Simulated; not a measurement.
**Single-point calculation, with input and output: Al₁₄₄N₁₄₄ (part 3 of 3)**

The same run, continued: Al₁₄₄N₁₄₄ (288 atoms in the cell); DFT, r2SCAN, PAW, plane waves; cutoff 500 eV, 1×1×1 k-mesh, Fermi–Dirac smearing of 0.01 eV. The structure was built on a prototype by a generator.

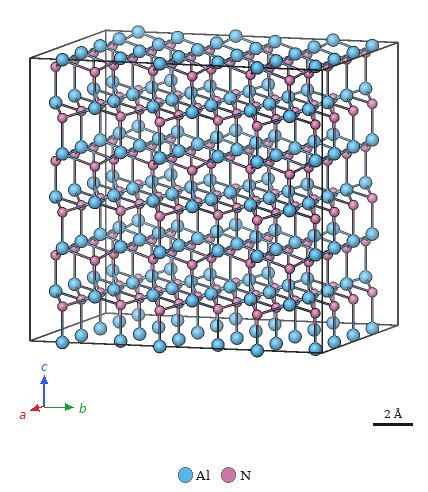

The input geometry (ball-and-stick view of the cell of the calculation, seen slightly off an axis).

Output, continued
```
  atom 225  N     -0.00014163    -0.00027109    -0.01278679
  atom 226  N     -0.00014167     0.00005085    -0.01278101
  atom 227  N     -0.00014157     0.00005056    -0.01258733
  atom 228  N     -0.00014162     0.00005057    -0.01278884
  atom 229  N     -0.00014163    -0.00008667    -0.01281560
  atom 230  N     -0.00014172    -0.00008651    -0.01262182
  atom 231  N     -0.00014164    -0.00008642    -0.01282361
  atom 232  N     -0.00014167    -0.00027119    -0.01277904
  atom 233  N     -0.00014178    -0.00027116    -0.01258515
  atom 234  N     -0.00014158    -0.00027120    -0.01278684
  atom 235  N     -0.00014190    -0.00027128    -0.01277903
  atom 236  N     -0.00014185    -0.00027121    -0.01258525
  atom 237  N     -0.00014194    -0.00027116    -0.01278677
  atom 238  N     -0.00014197     0.00005071    -0.01278123
  atom 239  N     -0.00014184     0.00005065    -0.01258766
  atom 240  N     -0.00014174     0.00005051    -0.01278872
  atom 241  N     -0.00014149    -0.00008667    -0.01281567
  atom 242  N     -0.00014147    -0.00008671    -0.01262191
  atom 243  N     -0.00014150    -0.00008646    -0.01282345
  atom 244  N     -0.00014181    -0.00027109    -0.01277896
  atom 245  N     -0.00014187    -0.00027114    -0.01258525
  atom 246  N     -0.00014197    -0.00027112    -0.01278692
  atom 247  N     -0.00014169     0.00005072    -0.01278126
  atom 248  N     -0.00014176     0.00005080    -0.01258742
  atom 249  N     -0.00014166     0.00005065    -0.01278871
  atom 250  N     -0.00014170    -0.00008663    -0.01281563
  atom 251  N     -0.00014161    -0.00008657    -0.01262199
  atom 252  N     -0.00014171    -0.00008668    -0.01282335
  atom 253  N     -0.00014161    -0.00027129    -0.01277881
  atom 254  N     -0.00014157    -0.00027126    -0.01258559
  atom 255  N     -0.00014153    -0.00027125    -0.01278699
  atom 256  N     -0.00014166     0.00005097    -0.01278100
  atom 257  N     -0.00014179     0.00005082    -0.01258746
  atom 258  N     -0.00014196     0.00005082    -0.01278888
  atom 259  N     -0.00014181    -0.00008655    -0.01281569
  atom 260  N     -0.00014169    -0.00008647    -0.01262181
  atom 261  N     -0.00014176    -0.00008651    -0.01282330
  atom 262  N     -0.00014177    -0.00027128    -0.01277897
  atom 263  N     -0.00014166    -0.00027137    -0.01258525
  atom 264  N     -0.00014164    -0.00027129    -0.01278669
  atom 265  N     -0.00014149     0.00005070    -0.01278119
  atom 266  N     -0.00014149     0.00005085    -0.01258746
  atom 267  N     -0.00014178     0.00005069    -0.01278890
  atom 268  N     -0.00014180    -0.00008659    -0.01281543
  atom 269  N     -0.00014181    -0.00008643    -0.01262196
  atom 270  N     -0.00014182    -0.00008662    -0.01282336
  atom 271  N     -0.00014177    -0.00008685    -0.01281570
  atom 272  N     -0.00014183    -0.00008673    -0.01262200
  atom 273  N     -0.00014176    -0.00008648    -0.01282345
  atom 274  N     -0.00014190    -0.00027105    -0.01277910
  atom 275  N     -0.00014182    -0.00027122    -0.01258519
  atom 276  N     -0.00014195    -0.00027116    -0.01278663
  atom 277  N     -0.00014182     0.00005069    -0.01278086
  atom 278  N     -0.00014182     0.00005078    -0.01258732
  atom 279  N     -0.00014155     0.00005047    -0.01278897
  atom 280  N     -0.00014173    -0.00008669    -0.01281570
  atom 281  N     -0.00014181    -0.00008665    -0.01262196
  atom 282  N     -0.00014182    -0.00008648    -0.01282374
  atom 283  N     -0.00014169     0.00005066    -0.01278135
  atom 284  N     -0.00014166     0.00005073    -0.01258713
  atom 285  N     -0.00014170     0.00005080    -0.01278892
  atom 286  N     -0.00014188    -0.00008658    -0.01281569
  atom 287  N     -0.00014182    -0.00008661    -0.01262191
  atom 288  N     -0.00014178    -0.00008668    -0.01282326
  max |Σ_I F_I| component: 4.02e-3 eV/Å
--- Band table (eV) ---
  k-point 0: bands = ["-8.9923", "-8.8195", "-8.7841", "-8.7039", "-8.6167", "-8.5410", "-8.5051", "-8.4912", "-8.3926", "-8.3482", ... 654 levels left out ..., "14.1764", "14.2063", "14.2311", "14.2553", "14.2648", "14.2663", "14.2688", "14.3177", "14.3831", "14.4181", "14.4284", "14.4333", "14.4617", "14.4974", "14.5097", "14.5399", "14.5511", "14.5655", "14.5746", "14.6093", "14.6102", "14.6115", "14.6217", "14.6762", "14.6781", "14.6865", "14.7085", "14.7443", "14.7794",
      "14.7800", "14.8050", "14.8568", "14.8654", "14.9250", "14.9346", "15.0065", "15.0095", "15.0185", "15.0394", "15.0461", "15.0960", "15.2282", "15.2330", "15.2512", "15.2522", "15.3364", "15.3861", "15.4224", "15.4450", "15.4717", "15.5064", "15.5286", "15.5674", "15.6436", "15.7012", "15.7305", "15.7307", "15.8270", "15.8474", "15.8847", "15.8924", "15.9523", "15.9566", "16.0096", "16.0366", "16.0525", "16.1210", "16.1249", "16.1263",
      "16.1610", "16.1754", "16.1787", "16.2533", "16.2652", "16.2725", "16.2899", "16.3009", "16.3022", "16.3034", "16.3081", "16.3159", "16.3261", "16.3280", "16.3480", "16.3739", "16.3826", "16.4055", "16.4511", "16.4519", "16.4670", "16.4757", "16.4795", "16.4950", "16.5500", "16.5697", "16.5748", "16.5841", "16.5867", "16.6020", "16.6519", "16.7259", "16.7336", "16.7584", "16.7768", "16.8011", "16.8153", "16.8155", "16.8199", "16.8224",
      "16.8259", "16.8308", "16.8308", "16.8367", "16.8620", "16.8747", "16.8753", "16.9093", "16.9258", "16.9283", "16.9294", "16.9454", "16.9604", "16.9700", "16.9754", "16.9799", "16.9818", "16.9876", "16.9878", "16.9931", "17.0354", "17.0814", "17.0821", "17.0981", "17.1260", "17.1880", "17.1973", "17.2158", "17.2416", "17.2550", "17.2616", "17.2695", "17.2734", "17.2837", "17.2919", "17.3162", "17.3185", "17.3220", "17.3283", "17.3357",
      "17.3498", "17.3552", "17.3828", "17.3888", "17.3920", "17.3930", "17.4146", "17.4215", "17.4231", "17.4277", "17.4298", "17.4499", "17.4534", "17.4651", "17.5373", "17.5622", "17.5662", "17.5848", "17.5864", "17.5910", "17.5927", "17.6246", "17.6325", "17.6336", "17.6389", "17.6456", "17.6528", "17.6534", "17.6641", "17.6678", "17.7099", "17.7288", "17.7310", "17.7459", "17.7707", "17.8034", "17.8671", "17.8782", "17.8839", "17.9018",
      "17.9124", "17.9201", "17.9210", "17.9450", "17.9790", "18.0062", "18.0208", "18.0615", "18.0863", "18.3857", "18.4224"]
--- Löwdin populations: 288 sites ---
  site symbol       q [e]
     0     Al      1.8506
     1     Al      1.8506
     2     Al      1.8506
     3     Al      1.8506
     4     Al      1.8506
     5     Al      1.8506
     6     Al      1.8506
     7     Al      1.8506
     8     Al      1.8506
     9     Al      1.8506
    10     Al      1.8506
    11     Al      1.8506
    12     Al      1.8506
    13     Al      1.8506
    14     Al      1.8506
    15     Al      1.8506
    16     Al      1.8506
    17     Al      1.8506
    18     Al      1.8506
    19     Al      1.8506
    20     Al      1.8506
    21     Al      1.8506
    22     Al      1.8506
    23     Al      1.8506
    24     Al      1.8506
    25     Al      1.8506
    26     Al      1.8506
    27     Al      1.8506
    28     Al      1.8506
    29     Al      1.8506
    30     Al      1.8506
    31     Al      1.8506
    32     Al      1.8506
    33     Al      1.8506
    34     Al      1.8506
    35     Al      1.8506
    36     Al      1.8506
    37     Al      1.8506
    38     Al      1.8506
    39     Al      1.8506
    40     Al      1.8506
    41     Al      1.8506
    42     Al      1.8506
    43     Al      1.8506
    44     Al      1.8506
    45     Al      1.8506
    46     Al      1.8506
    47     Al      1.8506
    48     Al      1.8506
    49     Al      1.8506
    50     Al      1.8506
    51     Al      1.8506
    52     Al      1.8506
    53     Al      1.8506
    54     Al      1.8506
    55     Al      1.8506
    56     Al      1.8506
    57     Al      1.8506
    58     Al      1.8506
    59     Al      1.8506
    60     Al      1.8506
    61     Al      1.8506
    62     Al      1.8506
    63     Al      1.8506
    64     Al      1.8506
    65     Al      1.8506
    66     Al      1.8506
    67     Al      1.8506
    68     Al      1.8506
    69     Al      1.8506
    70     Al      1.8506
    71     Al      1.8506
    72     Al      1.8506
    73     Al      1.8506
    74     Al      1.8506
    75     Al      1.8506
    76     Al      1.8506
    77     Al      1.8506
    78     Al      1.8506
    79     Al      1.8506
    80     Al      1.8506
    81     Al      1.8506
    82     Al      1.8506
    83     Al      1.8506
    84     Al      1.8506
    85     Al      1.8506
    86     Al      1.8506
    87     Al      1.8506
    88     Al      1.8506
    89     Al      1.8506
    90     Al      1.8506
    91     Al      1.8506
    92     Al      1.8506
    93     Al      1.8506
    94     Al      1.8506
    95     Al      1.8506
    96     Al      1.8506
    97     Al      1.8506
    98     Al      1.8506
    99     Al      1.8506
   100     Al      1.8506
   101     Al      1.8506
   102     Al      1.8506
   103     Al      1.8506
   104     Al      1.8506
   105     Al      1.8506
   106     Al      1.8506
   107     Al      1.8506
   108     Al      1.8506
   109     Al      1.8506
   110     Al      1.8506
   111     Al      1.8506
   112     Al      1.8506
   113     Al      1.8506
   114     Al      1.8506
   115     Al      1.8506
   116     Al      1.8506
   117     Al      1.8506
   118     Al      1.8506
   119     Al      1.8506
   120     Al      1.8506
   121     Al      1.8506
   122     Al      1.8506
   123     Al      1.8506
   124     Al      1.8506
   125     Al      1.8506
   126     Al      1.8506
   127     Al      1.8506
   128     Al      1.8506
   129     Al      1.8506
   130     Al      1.8506
   131     Al      1.8506
   132     Al      1.8506
   133     Al      1.8506
   134     Al      1.8506
   135     Al      1.8506
   136     Al      1.8506
   137     Al      1.8506
   138     Al      1.8506
   139     Al      1.8506
   140     Al      1.8506
   141     Al      1.8506
   142     Al      1.8506
   143     Al      1.8506
   144      N      6.0790
   145      N      6.0790
   146      N      6.0790
   147      N      6.0790
   148      N      6.0790
   149      N      6.0790
   150      N      6.0790
   151      N      6.0790
   152      N      6.0790
   153      N      6.0790
   154      N      6.0790
   155      N      6.0790
   156      N      6.0790
   157      N      6.0790
   158      N      6.0790
   159      N      6.0790
   160      N      6.0790
   161      N      6.0790
   162      N      6.0790
   163      N      6.0790
   164      N      6.0790
   165      N      6.0790
   166      N      6.0790
   167      N      6.0790
   168      N      6.0790
   169      N      6.0790
   170      N      6.0790
   171      N      6.0790
   172      N      6.0790
   173      N      6.0790
   174      N      6.0790
   175      N      6.0790
   176      N      6.0790
   177      N      6.0790
   178      N      6.0790
   179      N      6.0790
   180      N      6.0790
   181      N      6.0790
   182      N      6.0790
   183      N      6.0790
   184      N      6.0790
   185      N      6.0790
   186      N      6.0790
   187      N      6.0790
   188      N      6.0790
   189      N      6.0790
   190      N      6.0790
   191      N      6.0790
   192      N      6.0790
   193      N      6.0790
   194      N      6.0790
   195      N      6.0790
   196      N      6.0790
   197      N      6.0790
   198      N      6.0790
   199      N      6.0790
   200      N      6.0790
   201      N      6.0790
   202      N      6.0790
   203      N      6.0790
   204      N      6.0790
   205      N      6.0790
   206      N      6.0790
   207      N      6.0790
   208      N      6.0790
   209      N      6.0790
   210      N      6.0790
   211      N      6.0790
   212      N      6.0790
   213      N      6.0790
   214      N      6.0790
   215      N      6.0790
   216      N      6.0790
   217      N      6.0790
   218      N      6.0790
   219      N      6.0790
   220      N      6.0790
   221      N      6.0790
   222      N      6.0790
   223      N      6.0790
   224      N      6.0790
   225      N      6.0790
   226      N      6.0790
   227      N      6.0790
   228      N      6.0790
   229      N      6.0790
   230      N      6.0790
   231      N      6.0790
   232      N      6.0790
   233      N      6.0790
   234      N      6.0790
   235      N      6.0790
   236      N      6.0790
   237      N      6.0790
   238      N      6.0790
   239      N      6.0790
   240      N      6.0790
   241      N      6.0790
   242      N      6.0790
   243      N      6.0790
   244      N      6.0790
   245      N      6.0790
   246      N      6.0790
   247      N      6.0790
   248      N      6.0790
   249      N      6.0790
   250      N      6.0790
   251      N      6.0790
   252      N      6.0790
   253      N      6.0790
   254      N      6.0790
   255      N      6.0790
   256      N      6.0790
   257      N      6.0790
   258      N      6.0790
   259      N      6.0790
   260      N      6.0790
   261      N      6.0790
   262      N      6.0790
   263      N      6.0790
   264      N      6.0790
   265      N      6.0790
   266      N      6.0790
   267      N      6.0790
   268      N      6.0790
   269      N      6.0790
   270      N      6.0790
   271      N      6.0790
   272      N      6.0790
   273      N      6.0790
   274      N      6.0790
   275      N      6.0790
   276      N      6.0790
   277      N      6.0790
   278      N      6.0790
   279      N      6.0790
   280      N      6.0790
   281      N      6.0790
   282      N      6.0790
   283      N      6.0790
   284      N      6.0790
   285      N      6.0790
   286      N      6.0790
   287      N      6.0790
  spilling = 0.008791 (of n_electrons = 1152.000000)
```

Summary

- outcome: converged
- space group (tolerance 0.01 Å): P6₃mc (186)
- electrons treated: 1152
- free energy: −133701.8030 eV
- Fermi energy: 9.437 eV
- largest force (length of the vector): 0.013 eV/Å
- hardware: 1 × NVIDIA GB300 Max-Q, 8 threads of Arm Neoverse-V2, 80 GiB of memory available, shared host
- wall time: 32 s (CPU time 91 s)
- peak memory: 10 GiB

Notes

The k-point mesh may be coarse for a cell of this size, so the results may not be converged.
